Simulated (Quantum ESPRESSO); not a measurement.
Be2H: fields calculation

System: Be2H (I4₁/amd, 6 atoms in the cell).
Method: Kohn-Sham DFT of a periodic cell, LDA, PseudoDojo 0.4.1 SR LDA standard, no spin polarisation (Quantum ESPRESSO 7.5).

The structure was made by a generator; it need not be a known phase.

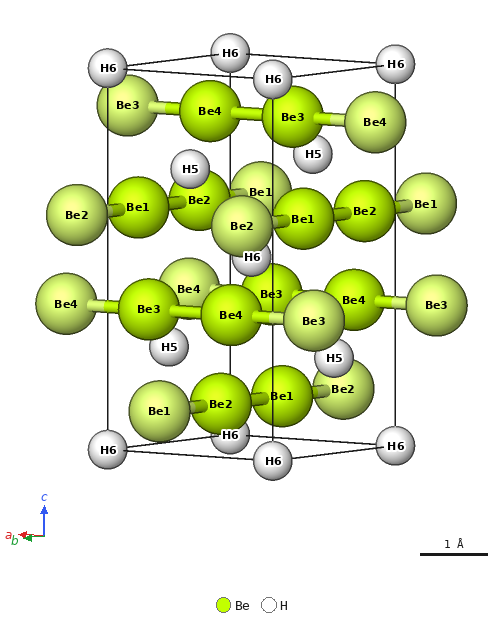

The structure as given in the input (ball-and-stick view of the cell 2 times as large as that of the calculation, set on its symmetry axes, seen at an oblique angle; neighbours outside the cell are drawn fainter; atoms are numbered from 1 in the order of the input). An atom can appear more than once, as a periodic image.

### Input
```
&CONTROL
  calculation = 'scf'
  prefix = 'pwscf'
  outdir = './tmp'
  pseudo_dir = './pseudo'
  tprnfor = .true.
  tstress = .true.
  disk_io = 'low'
/
&SYSTEM
  ibrav = 0
  nat = 6
  ntyp = 2
  ecutwfc = 88
  nbnd = 15
  occupations = 'smearing'
  smearing = 'gaussian'
  degauss = 0.01469973
/
&ELECTRONS
  conv_thr = 1.2d-09
  electron_maxstep = 120
  mixing_beta = 0.5
/
ATOMIC_SPECIES
Be     9.0122 Be.upf
H      1.0080 H.upf
CELL_PARAMETERS angstrom
  -1.5471158900    1.5471158900    2.8827459400
   1.5471158900   -1.5471158900    2.8827459400
   1.5471158900    1.5471158900   -2.8827459400
ATOMIC_POSITIONS crystal
Be     0.3750000000    0.6250000000    0.7500000000
Be     0.8750000000    0.6250000000    0.2500000000
Be     0.3750000000    0.1250000000    0.7500000000
Be     0.3750000000    0.6250000000    0.2500000000
H      0.7500000000    0.2500000000    0.5000000000
H      0.0000000000    0.0000000000    0.0000000000
K_POINTS automatic
12 12 12 0 0 0
```

### File pp_density.in
```
&INPUTPP
  prefix = 'pwscf'
  outdir = './tmp'
  filplot = 'density.dat'
  plot_num = 0
/
&PLOT
  nfile = 1
  filepp(1) = 'density.dat'
  iflag = 3
  output_format = 6
  fileout = 'density.cube'
/
```

### File pp_potential.in
```
&INPUTPP
  prefix = 'pwscf'
  outdir = './tmp'
  filplot = 'potential.dat'
  plot_num = 11
/
&PLOT
  nfile = 1
  filepp(1) = 'potential.dat'
  iflag = 3
  output_format = 6
  fileout = 'potential.cube'
/
```

### File pp_elf.in
```
&INPUTPP
  prefix = 'pwscf'
  outdir = './tmp'
  filplot = 'elf.dat'
  plot_num = 8
/
&PLOT
  nfile = 1
  filepp(1) = 'elf.dat'
  iflag = 3
  output_format = 6
  fileout = 'elf.cube'
/
```

### File pp_potential_ks.in
```
&INPUTPP
  prefix = 'pwscf'
  outdir = './tmp'
  filplot = 'potential_ks.dat'
  plot_num = 1
/
&PLOT
  nfile = 1
  filepp(1) = 'potential_ks.dat'
  iflag = 3
  output_format = 6
  fileout = 'potential_ks.cube'
/
```

Machine: 1 thread of Intel Xeon (Sapphire Rapids), 16 GiB of memory available, shared host.

Launch command:
```bash
OMP_NUM_THREADS=1 pw.x -in pw.in > pw.out
OMP_NUM_THREADS=1 pp.x -in pp_density.in > pp_density.out
OMP_NUM_THREADS=1 pp.x -in pp_potential.in > pp_potential.out
OMP_NUM_THREADS=1 pp.x -in pp_elf.in > pp_elf.out
OMP_NUM_THREADS=1 pp.x -in pp_potential_ks.in > pp_potential_ks.out
```

### What the program printed
```
This program is part of the open-source Quantum ESPRESSO suite
     for quantum simulation of materials; please cite
         "P. Giannozzi et al., J. Phys.:Condens. Matter 21 395502 (2009);
         "P. Giannozzi et al., J. Phys.:Condens. Matter 29 465901 (2017);
         "P. Giannozzi et al., J. Chem. Phys. 152 154105 (2020);
          URL
     in publications or presentations arising from this work. More details at

     Message from routine setup:
     using ibrav=0 with symmetry is DISCOURAGED, use correct ibrav instead

     G-vector sticks info
     --------------------
     sticks:   dense  smooth     PW     G-vecs:    dense   smooth      PW
     Sum        1269    1269    425                20729    20729    4179

     Using Slab Decomposition

     bravais-lattice index     =            0
     lattice parameter (alat)  =       6.8390  a.u.
     unit-cell volume          =     186.2553 (a.u.)^3
     number of atoms/cell      =            6
     number of atomic types    =            2
     number of electrons       =        18.00
     number of Kohn-Sham states=           15
     kinetic-energy cutoff     =      88.0000  Ry
     charge density cutoff     =     352.0000  Ry
     scf convergence threshold =      1.2E-09
     mixing beta               =       0.5000
     number of iterations used =            8  plain     mixing
     Exchange-correlation= SLA  PW   NOGX NOGC
                           (   1   4   0   0   0   0   0)

     celldm(1)=   6.838971  celldm(2)=   0.000000  celldm(3)=   0.000000
     celldm(4)=   0.000000  celldm(5)=   0.000000  celldm(6)=   0.000000

     crystal axes: (cart. coord. in units of alat)
               a(1) = (  -0.427495   0.427495   0.796553 )
               a(2) = (   0.427495  -0.427495   0.796553 )
               a(3) = (   0.427495   0.427495  -0.796553 )

     reciprocal axes: (cart. coord. in units 2 pi/alat)
               b(1) = (  0.000000  1.169604  0.627705 )
               b(2) = (  1.169604  0.000000  0.627705 )
               b(3) = (  1.169604  1.169604  0.000000 )

     PseudoPot. # 1 for Be read from file:
     Be.upf
     Pseudo is Norm-conserving, Zval =  4.0
     Generated using ONCVPSP code by D. R. Hamann
     Using radial grid of 1358 points,  4 beta functions with:
                l(1) =   0
                l(2) =   0
                l(3) =   1
                l(4) =   1

     PseudoPot. # 2 for H  read from file:
     H.upf
     Pseudo is Norm-conserving, Zval =  1.0
     Generated using ONCVPSP code by D. R. Hamann
     Using radial grid of 1180 points,  3 beta functions with:
                l(1) =   0
                l(2) =   0
                l(3) =   1

     atomic species   valence    mass     pseudopotential
     Be                4.00     9.01220     Be( 1.00)
     H                 1.00     1.00800     H ( 1.00)

     16 Sym. Ops., with inversion, found ( 8 have fractional translation)

   Cartesian axes

     site n.     atom                  positions (alat units)
         1        Be     tau(   1) = (   0.4274949   0.2137475   0.1991382  )
         2        Be     tau(   2) = (   0.0000000   0.2137475   0.9956908  )
         3        Be     tau(   3) = (   0.2137475   0.4274949  -0.1991382  )
         4        Be     tau(   4) = (   0.2137475   0.0000000   0.5974145  )
         5        H      tau(   5) = (   0.0000000   0.4274949   0.3982763  )
         6        H      tau(   6) = (   0.0000000   0.0000000   0.0000000  )

     number of k points=   163  Gaussian smearing, width (Ry)=  0.0147

     Number of k-points >= 100: set verbosity='high' to print them.

     Dense  grid:    20729 G-vectors     FFT dimensions: (  48,  48,  48)

     Initial potential from superposition of free atoms

     starting charge      17.9993, renormalised to      18.0000
     Starting wfcs are   10 randomized atomic wfcs +    5 random wfcs

     Self-consistent Calculation

     iteration #  1     ecut=    88.00 Ry     beta= 0.50
     Davidson diagonalization with overlap
     ethr =  1.00E-02,  avg # of iterations =  6.5

     total energy              =    -112.09080418 Ry
     estimated scf accuracy    <       0.35396306 Ry

     iteration #  2     ecut=    88.00 Ry     beta= 0.50
     Davidson diagonalization with overlap
     ethr =  1.97E-03,  avg # of iterations =  2.0

     total energy              =    -112.12982743 Ry
     estimated scf accuracy    <       0.01705776 Ry

     iteration #  3     ecut=    88.00 Ry     beta= 0.50
     Davidson diagonalization with overlap
     ethr =  9.48E-05,  avg # of iterations =  2.9

     total energy              =    -112.13053811 Ry
     estimated scf accuracy    <       0.00163165 Ry

     iteration #  4     ecut=    88.00 Ry     beta= 0.50
     Davidson diagonalization with overlap
     ethr =  9.06E-06,  avg # of iterations =  2.6

     total energy              =    -112.13063614 Ry
     estimated scf accuracy    <       0.00000877 Ry

     iteration #  5     ecut=    88.00 Ry     beta= 0.50
     Davidson diagonalization with overlap
     ethr =  4.87E-08,  avg # of iterations =  2.5

     total energy              =    -112.13063875 Ry
     estimated scf accuracy    <       0.00000115 Ry

     iteration #  6     ecut=    88.00 Ry     beta= 0.50
     Davidson diagonalization with overlap
     ethr =  6.38E-09,  avg # of iterations =  2.0

     total energy              =    -112.13063897 Ry
     estimated scf accuracy    <          9.1E-09 Ry

     iteration #  7     ecut=    88.00 Ry     beta= 0.50
     Davidson diagonalization with overlap
     ethr =  5.05E-11,  avg # of iterations =  1.9

     End of self-consistent calculation

     Number of k-points >= 100: set verbosity='high' to print the bands.

     the Fermi energy is    10.3558 ev

!    total energy              =    -112.13063897 Ry
     estimated scf accuracy    <          2.4E-10 Ry
     smearing contrib. (-TS)   =      -0.00221123 Ry
     internal energy E=F+TS    =    -112.12842773 Ry

     The total energy is F=E-TS. E is the sum of the following terms:
     one-electron contribution =     -58.45673961 Ry
     hartree contribution      =      19.14765837 Ry
     xc contribution           =     -20.96998458 Ry
     ewald contribution        =     -51.84936191 Ry

     convergence has been achieved in   7 iterations

     Forces acting on atoms (cartesian axes, Ry/au):

     atom    1 type  1   force =     0.00000000    0.00000000    0.00000000
     atom    2 type  1   force =     0.00000000    0.00000000    0.00000000
     atom    3 type  1   force =     0.00000000    0.00000000    0.00000000
     atom    4 type  1   force =     0.00000000    0.00000000    0.00000000
     atom    5 type  2   force =     0.00000000    0.00000000    0.00000000
     atom    6 type  2   force =     0.00000000    0.00000000    0.00000000

     Total force =     0.000000     Total SCF correction =     0.000000

     Computing stress (Cartesian axis) and pressure

          total   stress  (Ry/bohr**3)                   (kbar)     P=     1214.00
   0.00908881  -0.00000000   0.00000000         1337.01       -0.00        0.00
  -0.00000000   0.00908881   0.00000000           -0.00     1337.01        0.00
  -0.00000000  -0.00000000   0.00658023           -0.00       -0.00      967.99

=------------------------------------------------------------------------------=
   JOB DONE.
=------------------------------------------------------------------------------=
```

### File pp_potential.out
```
This program is part of the open-source Quantum ESPRESSO suite
     for quantum simulation of materials; please cite
         "P. Giannozzi et al., J. Phys.:Condens. Matter 21 395502 (2009);
         "P. Giannozzi et al., J. Phys.:Condens. Matter 29 465901 (2017);
         "P. Giannozzi et al., J. Chem. Phys. 152 154105 (2020);
          URL
     in publications or presentations arising from this work. More details at

     ./tmp/pwscf.save/

     IMPORTANT: XC functional enforced from input :
     Exchange-correlation= PW
                           (   1   4   0   0   0   0   0)
     Any further DFT definition will be discarded
     Please, verify this is what you really want

     G-vector sticks info
     --------------------
     sticks:   dense  smooth     PW     G-vecs:    dense   smooth      PW
     Sum        1269    1269    425                20729    20729    4179

     Using Slab Decomposition

     Calling punch_plot, plot_num =  11
     Writing data to file  potential.dat
     Reading data from file  potential.dat

     Writing data to be plotted to file potential.cube
     Plot Type: 3D                     Output format: Gaussian cube

=------------------------------------------------------------------------------=
   JOB DONE.
=------------------------------------------------------------------------------=
```

### File pp_elf.out
```
This program is part of the open-source Quantum ESPRESSO suite
     for quantum simulation of materials; please cite
         "P. Giannozzi et al., J. Phys.:Condens. Matter 21 395502 (2009);
         "P. Giannozzi et al., J. Phys.:Condens. Matter 29 465901 (2017);
         "P. Giannozzi et al., J. Chem. Phys. 152 154105 (2020);
          URL
     in publications or presentations arising from this work. More details at

     ./tmp/pwscf.save/

     IMPORTANT: XC functional enforced from input :
     Exchange-correlation= PW
                           (   1   4   0   0   0   0   0)
     Any further DFT definition will be discarded
     Please, verify this is what you really want

     G-vector sticks info
     --------------------
     sticks:   dense  smooth     PW     G-vecs:    dense   smooth      PW
     Sum        1269    1269    425                20729    20729    4179

     Using Slab Decomposition

     Calling punch_plot, plot_num =   8
     Message from routine do_elf_kin:
     elf/kin + US not fully implemented
     Writing data to file  elf.dat
     Reading data from file  elf.dat

     Writing data to be plotted to file elf.cube
     Plot Type: 3D                     Output format: Gaussian cube

=------------------------------------------------------------------------------=
   JOB DONE.
=------------------------------------------------------------------------------=
```

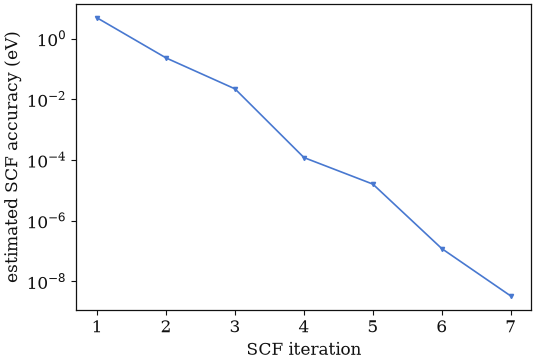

Convergence of the self-consistent field: estimated SCF accuracy against the iteration. The field takes 7 iterations in all.

### Summary

| quantity | value |
| --- | --- |
| outcome | converged |
| space group (tolerance 0.01 Å) | I4₁/amd (141) |
| electrons treated | 18 |
| free energy | −1525.6151 eV |
| Fermi energy | 10.356 eV |
| gap on the k-point mesh | none (metallic) |
| pressure | 121.40 GPa |
| largest force (length of the vector) | under 0.001 eV/Å |
| wall time | 87 s |
| peak memory | 0.14 GiB |

### Notes

The cell is under a pressure of 121 GPa at this level, so it is not at its volume of zero pressure.
